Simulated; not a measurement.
Run report: MnO₂, single-point calculation

MnO₂ (C2/m, 3 atoms in the cell), computed with DFT PBE+U, scalar-relativistic, plane waves, PAW, Ueff = 1 eV on Mn atom 1 d, spin-polarised.

The structure was built on a prototype by a generator; it need not be a known phase. It belongs to a series of runs on one base structure; here: random orbitals: harmonics, high filling. Figures and captions count atoms from 1; the log counts them from 0 in places.

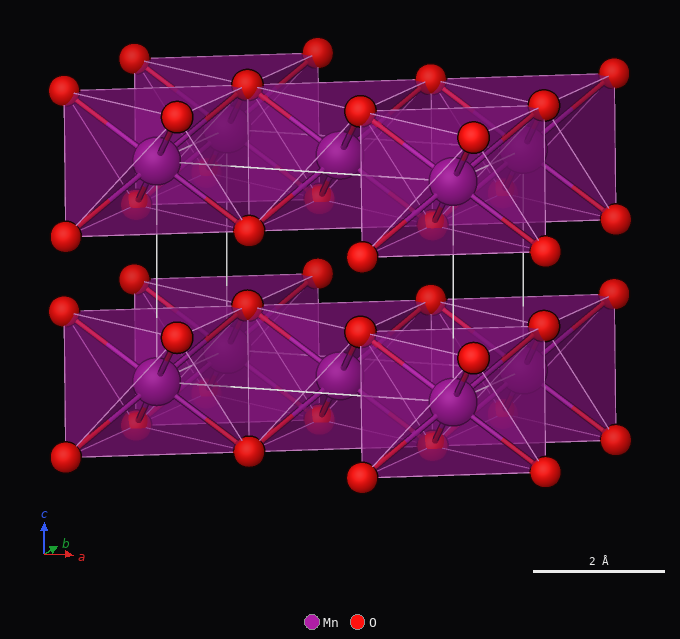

Fig. 1: The structure as given in the input (polyhedral view of the cell 2 times as large as that of the calculation, set on its symmetry axes, seen slightly off an axis; polyhedra are completed across the faces of the cell).

**Summary**

| quantity | value |
| --- | --- |
| outcome | converged |
| space group (tolerance 0.01 Å) | C2/m (12) |
| electrons treated | 27 |
| free energy | −5031.4762 eV |
| Fermi energy | 13.493 eV |
| gap on the k-point mesh | 0.35 eV |
| net moment of the cell | 3.00 μB |
| integrated absolute moment | 3.19 μB |
| pressure | 26.92 GPa |
| largest force (length of the vector) | 3.384 eV/Å |
| hardware | 2 threads of Arm Neoverse N1, 16 GiB of memory available, shared host |
| wall time | 11 s (CPU time 20 s) |
| peak memory | 0.37 GiB |

**Notes**

Warnings of the run: the typed occupations were not kept.

**The input**
```yaml
crystal:
  lattice:
    - [2.43025023, -1.48979173, 0.0]
    - [2.43025023, 1.48979173, 0.0]
    - [-0.00239261, 0.0, 3.42716244]
  atoms:
    - { symbol: Mn, position: [0.0, 0.0, 0.0], spin: 3.0 }
    - { symbol: O, position: [0.6879, 0.6879, 0.2889] }
    - { symbol: O, position: [0.3121, 0.3121, 0.7111] }
basis:
  ecutwfc: 420
  ecutrho_ratio: 4
kpoints:
  mp_grid: { grid: [7, 7, 6] }
hamiltonian:
  xc: pbe
  hubbard:
    sites:
      - { site: 0, l: d, u_eff: 1.0, starting_ns: [{ spin: up, occupation_matrix: s0up }, { spin: down, occupation_matrix: s0down }] }
    occupation_matrices:
      s0up:
        matrix:
          - [0.97, 0.0, 0.0, 0.0, 0.0]
          - [0.0, 0.97, 0.0, 0.0, 0.0]
          - [0.0, 0.0, 0.02, 0.0, 0.0]
          - [0.0, 0.0, 0.0, 0.97, 0.0]
          - [0.0, 0.0, 0.0, 0.0, 0.02]
      s0down:
        matrix:
          - [0.02, 0.0, 0.0, 0.0, 0.0]
          - [0.0, 0.02, 0.0, 0.0, 0.0]
          - [0.0, 0.0, 0.02, 0.0, 0.0]
          - [0.0, 0.0, 0.0, 0.02, 0.0]
          - [0.0, 0.0, 0.0, 0.0, 0.02]
    ns_hold: { iters: 5 }
scf:
  occupations: { method: gaussian, width: 0.05 }
  lower_state_search: "off"
  max_iter: 150
output:
  forces: true
  stress: true
  eigenvalues: true
  populations: true
  hubbard: { sites: [{ site: 0, l: d }] }
  write_density: true
  write_potential: true
  elf: true
  volumetric_format: npy
magnetization:
  spin_polarized: true
```

Command:
```bash
dft run input.yaml --threads 2 --pin off --max-ram 3072MiB --backend cpu --events-out ev --progress --plain --runs-dir out
```

**Output**
```
Mn: projections on atomic orbitals take those of the free atom [Ne] 3s2 3p6 3d5 4s2, of charge +0.00 (hamiltonian.pseudopotentials.projection_atoms); the dataset's partial waves leave at most 9.0e-7 of an orbital's norm unspanned inside its sphere
O: projections on atomic orbitals take those of the free atom [He] 2s2 2p4, of charge +0.00 (hamiltonian.pseudopotentials.projection_atoms); the dataset's partial waves leave at most 1.9e-8 of an orbital's norm unspanned inside its sphere
Engine: dft, aarch64-unknown-linux-gnu
Pseudopotentials: kind: paw
Pseudopotential: Mn, paw, valence charge 15, recommended cutoff 420 eV (normal), Mn.paw
Pseudopotential: O, paw, valence charge 6, recommended cutoff 420 eV (normal), O.paw
Functional definition: PBE
  parameter kappa = 0.804
  parameter beta = 0.06672455060314922
  exchange = pbe_x(kappa = kappa, mu = beta*pi^2/3)
  correlation = pbe_c(beta = beta)
Crystal: 3 atoms, lattice volume = 24.817 Å³
Basis set: ecut = 420 eV, 487 PW (Γ), exchange–correlation on 40×40×48 points (8 copies of the dense FFT grid, shifted against one another)
Bands: 19, of which v1, the nominal top of the filled ones, is band 14 counted from 1 (13 counted from 0)
Symmetry: 4 space group operations
Space group: C2/m (ITA 12), of the structure as read, at distance tolerance 2.9e-5 Å
Magnetic group: BNS 12.58 (UNI 65), of the structure as read, at distance tolerance 2.9e-5 Å
k-points: 88 of 294
Non-local potential: Mn, projectors of the file, l = 0: 3, l = 1: 2, l = 2: 3, l = 3: 1
Non-local potential: O, projectors of the file, l = 0: 2, l = 1: 2, l = 2: 1
PAW form: soft (Blöchl's): semilocal exchange-correlation on the pseudo side does not see the compensation charge
PAW one-centre angular grid: Mn, 590 points (default); XC on 64 Gauss nodes
PAW one-centre angular grid: O, 110 points (default); XC on 64 Gauss nodes
Initial density: superposition of atomic densities (chi_scale 0.1, normalization cell, long waves kept (reshape's long-wave potential 0.01 eV rms))
Starting moments: Σ|m| = 3 μB on 1 of 3 sites
Initial wavefunctions: pseudopotential atomic-orbital guess
Functional: x = pbe(κ = 0.804, μ = 0.2195149727645171), c = pbe(β = 0.06672455060314922)
SCF iter   1: F=—  HF=-5033.698775 eV  |F-HF|=—  |Δ(HF+E_count)|=         —  Δρ=2.86e-1 (↑1.74e-1 ↓2.86e-1)  dr2=5.36e1  dr2_m=1.04e0  M=1.877 μB ∫|m|=1.924 μB  β_m=0.30  ethr=3.10e-3  ⟨swp⟩=4.6  Hψ=13296  notcnv=0
preconditioner: auto → none  [metal: Δε(μ)=0.020 eV  Ē_g=12.145 eV  σ=0.050 eV  W_gap=0.22  n_scr=8 (ndim 8)  ℏωp=32.5 eV  f_vac=0.000  D(μ)=2.90/eV (n_scr^D=44)  sad-step TF]
SCF iter   2: F=—  HF=-5031.804378 eV  |F-HF|=—  |Δ(HF+E_count)|=    1.89e0  Δρ=1.41e-1 (↑1.15e-1 ↓1.41e-1)  dr2=1.09e1  dr2_m=3.95e-1  M=3.000 μB ∫|m|=3.096 μB  β_m=1.00  ethr=3.10e-3  ⟨swp⟩=3.8  Hψ=8962  notcnv=0  defer=193
SCF iter   3: F=—  HF=-5030.502407 eV  |F-HF|=—  |Δ(HF+E_count)|=    1.30e0  Δρ=6.35e-2 (↑4.73e-2 ↓6.35e-2)  dr2=2.15e0  dr2_m=2.11e-2  M=3.000 μB ∫|m|=3.181 μB  β_m=1.00  ethr=3.10e-3  ⟨swp⟩=3.3  Hψ=8141  notcnv=0  defer=175
SCF iter   4: F=—  HF=-5030.462652 eV  |F-HF|=—  |Δ(HF+E_count)|=   3.98e-2  Δρ=2.02e-2 (↑2.02e-2 ↓1.33e-2)  dr2=1.36e-1  dr2_m=1.60e-2  M=2.998 μB ∫|m|=3.194 μB  β_m=1.00  ethr=3.10e-3  ⟨swp⟩=3.4  Hψ=7564  notcnv=0  defer=176
SCF iter   5: F=—  HF=-5030.565008 eV  |F-HF|=—  |Δ(HF+E_count)|=   1.02e-1  Δρ=1.09e-2 (↑7.73e-3 ↓1.09e-2)  dr2=8.24e-2  dr2_m=9.55e-4  M=3.000 μB ∫|m|=3.215 μB  β_m=1.00  ethr=5.03e-4  ⟨swp⟩=2.6  Hψ=5998  notcnv=0  defer=176
SCF iter   6: F=—  HF=-5030.603638 eV  |F-HF|=—  |Δ(HF+E_count)|=   3.86e-2  Δρ=6.16e-3 (↑4.14e-3 ↓6.16e-3)  dr2=2.72e-2  dr2_m=2.57e-4  M=3.000 μB ∫|m|=3.226 μB  β_m=0.30  ethr=3.05e-4  ⟨swp⟩=2.0  Hψ=4302  notcnv=0  defer=176
Mixer restart at iter 6: flushing history
spin-set hold released at iteration 6 (site moments contracting): the magnetisation degrees of freedom join the quasi-Newton model from the next iteration; the mixer history was flushed
SCF iter   7: F=—  HF=-5031.042195 eV  |F-HF|=—  |Δ(HF+E_count)|=         —  Δρ=9.52e-3 (↑9.52e-3 ↓6.78e-3)  dr2=5.77e-2  dr2_m=1.01e-3  M=3.000 μB ∫|m|=3.214 μB  β_m=0.30  ethr=1.01e-4  ⟨swp⟩=2.4  Hψ=5188  notcnv=0  defer=176
SCF iter   8: F=—  HF=-5031.265496 eV  |F-HF|=—  |Δ(HF+E_count)|=   2.23e-1  Δρ=9.95e-3 (↑9.95e-3 ↓8.93e-3)  dr2=8.27e-2  dr2_m=5.95e-4  M=3.000 μB ∫|m|=3.215 μB  β_m=0.42  ethr=1.01e-4  ⟨swp⟩=2.9  Hψ=6995  notcnv=0  defer=176
SCF iter   9: F=—  HF=-5031.445726 eV  |F-HF|=—  |Δ(HF+E_count)|=   1.80e-1  Δρ=2.24e-2 (↑2.24e-2 ↓2.04e-2)  dr2=4.30e-1  dr2_m=2.11e-3  M=2.995 μB ∫|m|=3.189 μB  β_m=0.29  ethr=1.01e-4  ⟨swp⟩=3.0  Hψ=7180  notcnv=0  defer=176
SCF iter  10: F=—  HF=-5031.469942 eV  |F-HF|=—  |Δ(HF+E_count)|=   2.42e-2  Δρ=3.04e-3 (↑3.04e-3 ↓1.17e-3)  dr2=1.01e-3  dr2_m=7.39e-4  M=3.000 μB ∫|m|=3.199 μB  β_m=0.57  ethr=1.01e-4  ⟨swp⟩=3.2  Hψ=7700  notcnv=0  defer=176
SCF iter  11: F=—  HF=-5031.476125 eV  |F-HF|=—  |Δ(HF+E_count)|=   6.18e-3  Δρ=1.30e-3 (↑1.23e-3 ↓1.30e-3)  dr2=8.59e-4  dr2_m=1.50e-4  M=3.000 μB ∫|m|=3.193 μB  β_m=0.72  ethr=3.72e-6  ⟨swp⟩=2.2  Hψ=5624  notcnv=0  defer=176
SCF iter  12: F=—  HF=-5031.476149 eV  |F-HF|=—  |Δ(HF+E_count)|=   2.40e-5  Δρ=3.17e-4 (↑2.21e-4 ↓3.17e-4)  dr2=1.48e-5  dr2_m=1.27e-5  M=3.000 μB ∫|m|=3.191 μB  β_m=0.81  ethr=3.18e-6  ⟨swp⟩=1.0  Hψ=3169  notcnv=0  defer=176
SCF iter  13: F=—  HF=-5031.476152 eV  |F-HF|=—  |Δ(HF+E_count)|=   3.03e-6  Δρ=1.17e-4 (↑1.17e-4 ↓9.98e-5)  dr2=3.61e-6  dr2_m=1.17e-6  M=3.000 μB ∫|m|=3.191 μB  β_m=0.79  ethr=5.49e-8  ⟨swp⟩=2.0  Hψ=5129  notcnv=0  defer=176
SCF iter  14: F=—  HF=-5031.476151 eV  |F-HF|=—  |Δ(HF+E_count)|=   6.46e-7  Δρ=4.74e-5 (↑4.74e-5 ↓3.49e-5)  dr2=1.85e-7  dr2_m=3.10e-7  M=3.000 μB ∫|m|=3.190 μB  β_m=0.87  ethr=1.34e-8  ⟨swp⟩=2.2  Hψ=5172  notcnv=0  defer=176
SCF iter  15: F=-5031.476151 eV  HF=-5031.476151 eV  |F-HF|=8.48e-9  |Δ(HF+E_count)|=   6.44e-8  Δρ=1.12e-5 (↑9.74e-6 ↓1.12e-5)  dr2=2.81e-9  dr2_m=2.39e-8  M=3.000 μB ∫|m|=3.190 μB  ethr=3.70e-10  ⟨swp⟩=10.8  Hψ=22962  notcnv=0
WARN: hamiltonian.hubbard: on 1 of 2 specified blocks the occupation matrix of this SCF's result fails the test of the specified filling. At site 0 ↑ (sites count from 0 in the list of atoms of the cell that this SCF solves) the least filled combination of the orbitals specified full has occupation 0.512, and the fullest combination of the orbitals specified empty has occupation 0.984; the filling counts as kept where the first is at least 0.75 and exceeds the second by more than 0.25. The state of this SCF's result may not hold the specified filling, though these bounds can also misjudge a state that does. This warning does not say which state is lower in energy, or whether the specified filling is a self-consistent state at all; see hamiltonian.hubbard.sites[].starting_ns, Limitations, and scf.initial_density.shell_occupations in the input reference
SCF 1 converged in 15 iterations: F = -5031.476151 eV  dr2 = 2.81e-9
  greatest PAW one-centre occupation: 1.000 electrons in one spin orbital (limit 2), on the Mn atom at site 0 (counted from 0), in its partial waves of l = 1
```

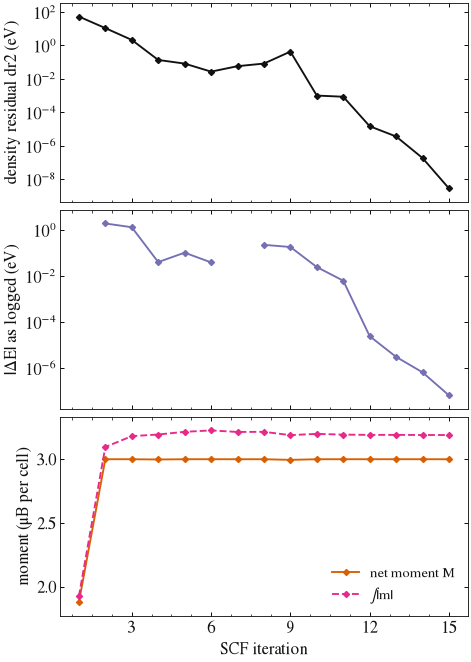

Fig. 2: Convergence of the self-consistent field: density residual dr2, size of the energy change and magnetic moment against the SCF iteration. The residual falls unevenly and jumps up by a factor of two or more 2 times on the way down. The net moment goes from 1.9 to 3.0 μB per cell.

```
SCF converged after 15 iterations
Magnetization: 3.0000 μB (15.0000 up, 12.0000 down)
Absolute magnetization: 3.1909 μB (∫|ρ↑−ρ↓|, with the PAW one-centre terms)
Spin contamination: 0.0804 ħ² per cell (⟨S²⟩ above its minimum at these occupations)
Per-site moments (μB) at R_I (Å): [(2.5381837331644923, 0.747477342846039), (-0.034261841467140425, 0.747477342846039), (-0.03426184146714056, 0.747477342846039)]
Free energy (F): -5031.476151 eV
Harris-Foulkes:  -5031.476151 eV  (|F-HF|=8.48e-9)
Internal energy: -5031.476151 eV  (E = F + TS)
E sigma→0 (E₀):  -5031.476151 eV
Fermi energy:    13.492980 eV
--- Per-component energies (eV) ---
  E_band       = -227.773574
  E_kinetic    = 653.292973
  E_local      = -2414.950390  (includes V_loc(G=0)·N_el)
  E_nonlocal   = 335.899205
  E_hartree    = 947.944061
  E_xc         = -261.799812
  E_vxc        = -334.679805  (∫ρ·V_xc dr)
  E_hubbard    = 0.657427  (on-site DFT+U / exact-exchange correction)
  E_vhub       = -1.248746  (the Hubbard potential's part of the band-sum identity)
  E_paw        = -1611.980840  (= ΣΔE_a)
  E_vpaw       = -361.981087  (= ΣTr[D̂ρ^β])
  E_aug_tail   = 0.004768  (compensation charges beyond the density's cutoff)
  E_ewald      = -2680.543544
  E_smearing   = -0.000000  (= −TS)
  E_closure    = 0.000000  (closes the sum)
  Σ components = -5031.476151   (vs F -5031.476151, Δ=0.00e0)
--- Specified on-site occupations, and those of the state reported ---
  electrons in the specified blocks: 3.0500 specified, 5.1272 found
  site 0 (l=d) ↑: largest change of an orbital's occupation 0.9639; electrons 2.9500 specified, 4.0632 found; spectral distance 0.7532
  site 0 (l=d) ↓: largest change of an orbital's occupation 0.3410; electrons 0.1000 specified, 1.0640 found; spectral distance 0.4879
--- Forces (eV/Å), atoms counted from 1 ---
  atom   1  Mn     0.00000000     0.00000000     0.00000000
  atom   2  O     -1.89081608     0.00000000    -2.80598337
  atom   3  O      1.89081608     0.00000000     2.80598337
  max |Σ_I F_I| component: 4.44e-16 eV/Å
--- Stress (GPa, compression-positive) ---
       29.716163       0.000000     -20.618041
        0.000000       9.723377       0.000000
      -20.618041       0.000000      41.328219
  P = ⅓ Tr σ = 26.9226 GPa (269.226 kbar)
--- Band table (eV; the first three rows and the last of 176) ---
  k-point 0 ↑: bands = ["-68.6143", "-37.3161", "-37.2758", "-37.2391", "-7.5011", "-3.3231", "5.6288", "6.7578", "7.1118", "10.0998", "10.3577", "11.5611", "12.0948", "12.2358", "13.3168", "14.3215", "15.5637", "20.7798", "22.9587"]
  k-point 1 ↑: bands = ["-68.6142", "-37.3189", "-37.2756", "-37.2390", "-7.2865", "-3.7110", "6.0804", "6.8836", "7.1560", "10.0432", "10.3141", "11.4497", "11.7267", "11.8523", "12.8938", "14.7474", "15.7532", "21.3217", "23.4101"]
  k-point 2 ↑: bands = ["-68.6141", "-37.3244", "-37.2753", "-37.2389", "-6.6754", "-4.6348", "7.1508", "7.1802", "7.2930", "9.9561", "10.2286", "10.7977", "10.9174", "11.2071", "12.5094", "15.3448", "16.1032", "22.5129", "24.0841"]
  k-point 87 ↓: bands = ["-65.2273", "-34.2781", "-34.0139", "-33.8871", "-5.4406", "-4.3849", "6.6400", "6.9437", "8.2234", "9.7941", "10.7682", "11.3886", "14.7440", "15.1297", "15.3869", "16.4842", "17.2256", "25.2119", "27.9845"]
Occupation matrices written to [file]
--- Löwdin populations: 3 sites ---
  site symbol       q [e]    m [muB]
     0     Mn     13.6696     3.0116
     1      O      6.6078    -0.0149
     2      O      6.6078    -0.0149
  spilling = 0.004251 (of n_electrons = 27.000000)
--- Occupation matrices: 1 shell (run DFT+U table (all-electron-ortho-atomic); ε = 7.36e-3) ---
  Mn0 d_3D: site group C2h (2/m)
  Mn0 d_3D up     Tr n = 4.0632  λ = 0.512 0.590 0.983 0.984 0.995  [xz 0.63 Ag(1.00) | yz 0.57 Bg(1.00) | 2× z2 0.32 Ag(0.50) | x2-y2 0.40 Ag(1.00)]
  Mn0 d_3D dn     Tr n = 1.0640  λ = 0.093 0.148 0.157 0.305 0.361  [z2 0.45 Ag(1.00) | xy 0.51 Bg(1.00) | z2 0.55 Ag(1.00) | yz 0.51 Bg(1.00) | xz 0.57 Ag(1.00)]
  specified occupation → Mn0 d_3D up: matrix, ‖Δ‖_F = 1.2103, Tr Δ = -1.1132, displaced = 1.0150, d_λ = 0.7532; orbital distance = 1.4142
  specified occupation → Mn0 d_3D dn: matrix, ‖Δ‖_F = 0.4879, Tr Δ = -0.9640, displaced = 0.4820, d_λ = 0.4879; orbital distance = 0.0000
  Tr n, λ and their labels are of the run-group-symmetrised matrices; stabiliser: 4 of 8 elements of G0×{1,Θ} (closed), max defect 9.0e-16 at τ = 1.6e-3
```

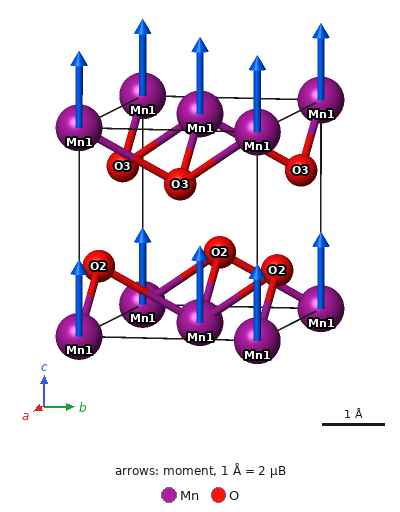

Fig. 3: Magnetic moments of the sites as blue arrows (ball-and-stick view of the cell 2 times as large as that of the calculation, set on its symmetry axes, seen slightly off an axis; atoms are numbered from 1 in the order of the input); small moments hardly show. The run is collinear, so the axis drawn is arbitrary. Site moments: Mn1 (2.54 μB). They are counted near the atoms and needn't add up to the moment of the cell.

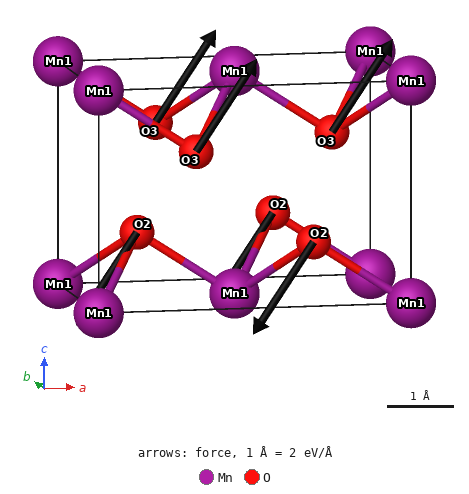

Fig. 4: Forces on the atoms as black arrows (ball-and-stick view of the cell 2 times as large as that of the calculation, set on its symmetry axes, seen slightly off an axis; atoms are numbered from 1 in the order of the input). The largest act on O2, O3 (3.38 eV/Å). The geometry is not a stationary point of this energy.

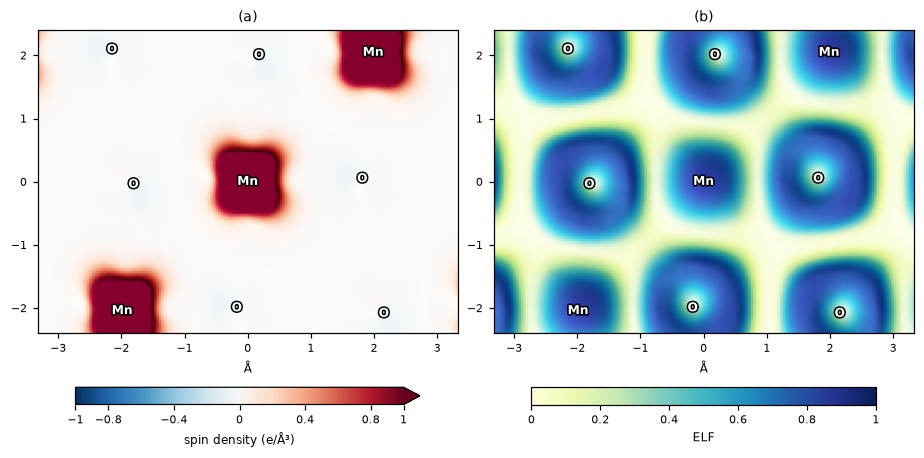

Fig. 5: (a) spin density; (b) electron localisation function on the (111) plane of the conventional cell. Mn–O (1.81 Å): the ELF is about 0.30 at the midpoint. Mn–O (2.01 Å): the ELF is about 0.25 at the midpoint. The strong features right at Mn lie inside the PAW spheres (semicore, d or f shells) and say nothing about bonding. The cell of the calculation (3 atoms) carries 3.0 μB net. The plotted fields are those of the smooth pseudo-waves, so they aren't physical inside the PAW spheres.

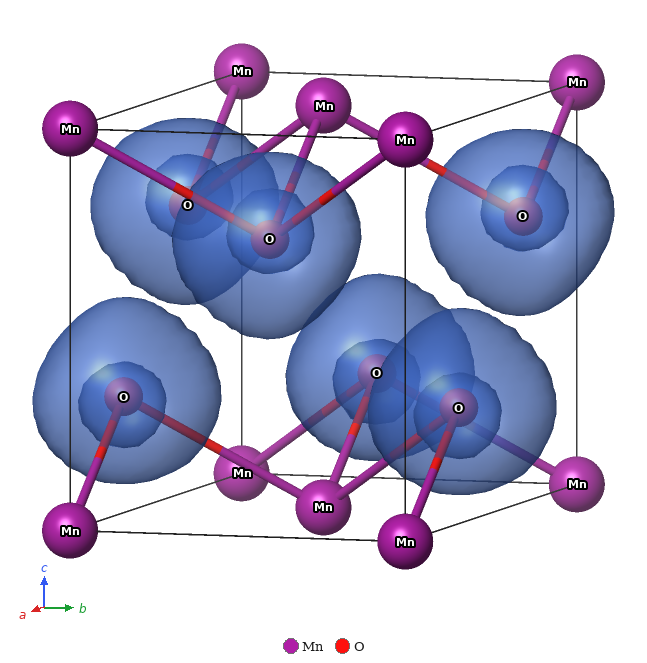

Fig. 6: Isosurface of the ELF at 0.7 (blue), seen slightly off an axis. Only the valence region is drawn (cores and ρ < 0.01 e/Å³ removed). Sticks mark near contacts. The outline is the cell set on symmetry axes. Along the contacts the grid gives the following. Mn–O (1.81 Å): the ELF is about 0.30 at the midpoint. Mn–O (2.01 Å): the ELF is about 0.25 at the midpoint.

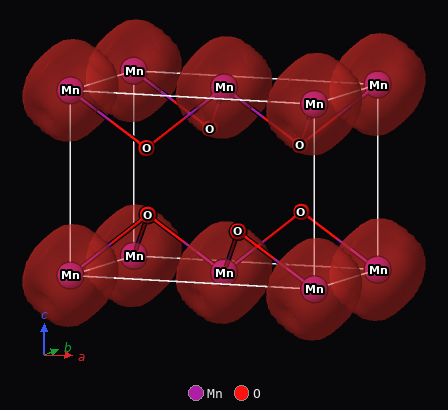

Fig. 7: Isosurface of the magnetisation density (up minus down) at +0.2 e/Å³ (red), seen slightly off an axis. Sticks mark near contacts. The outline is the cell set on symmetry axes. The cell of the calculation (3 atoms) carries 3.0 μB net.
